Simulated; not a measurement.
System: rocksalt CsBr, space group Fm-3m (No. 225), 2 atoms in the primitive cell, relaxed with r2SCAN.

```
Cs Br
1.0
     0.00000    3.65696    3.65696
     3.65696    0.00000    3.65696
     3.65696    3.65696    0.00000
Cs Br
1 1
Direct
  0.00000 0.00000 0.00000
  0.50000 0.50000 0.50000
```

Level of theory: PBE, built-in PAW set, no spin polarisation, no spin-orbit coupling, 6×6×6 k mesh, 420 eV cutoff.

What will the band structure look like? The path is Γ–X–U|K–Γ–L–W–X.

The material is gapped. The gap along this path is 4.35 eV and direct: both edges lie at Γ. At X the top valence band lies only 0.03 eV lower. Three bands meet at the valence-band top at Γ: it is triply degenerate (spin aside). The direct gaps are 4.35 eV at Γ and 5.12 eV at X.

Spin-orbit coupling is left out, which matters for Cs and Br. LDA, GGA and most meta-GGA functionals understate gaps. The usual form of CsBr is CsCl-type.

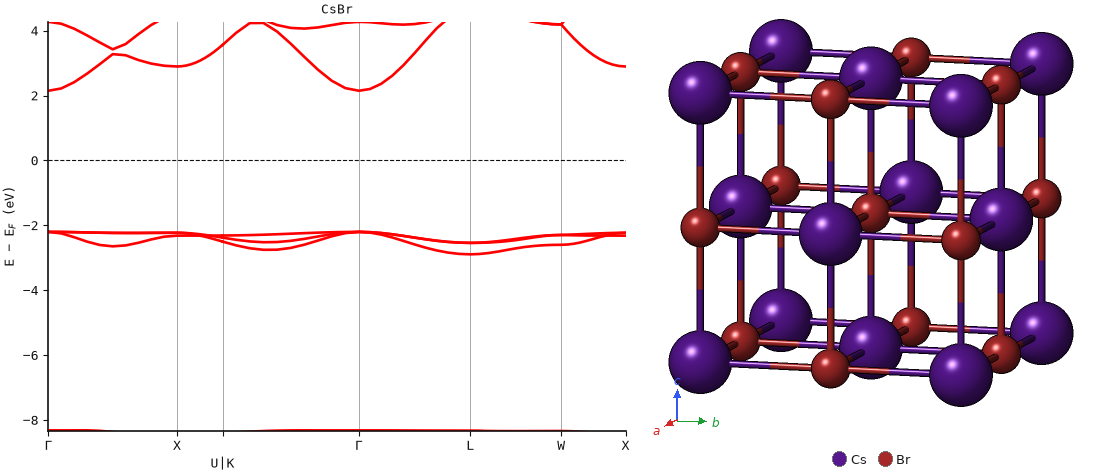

Band structure, beside the structure. Energies are counted from the Fermi level.

Timing: the PBE band structure behind this (2 atoms in its input) took 3.1 s on 2 threads (processor not recorded). Command: `dft run input.yaml --threads 2 --pin off --max-ram 2211MiB --backend cpu --events-out ev --progress --plain --runs-dir out`. The program was a development build.
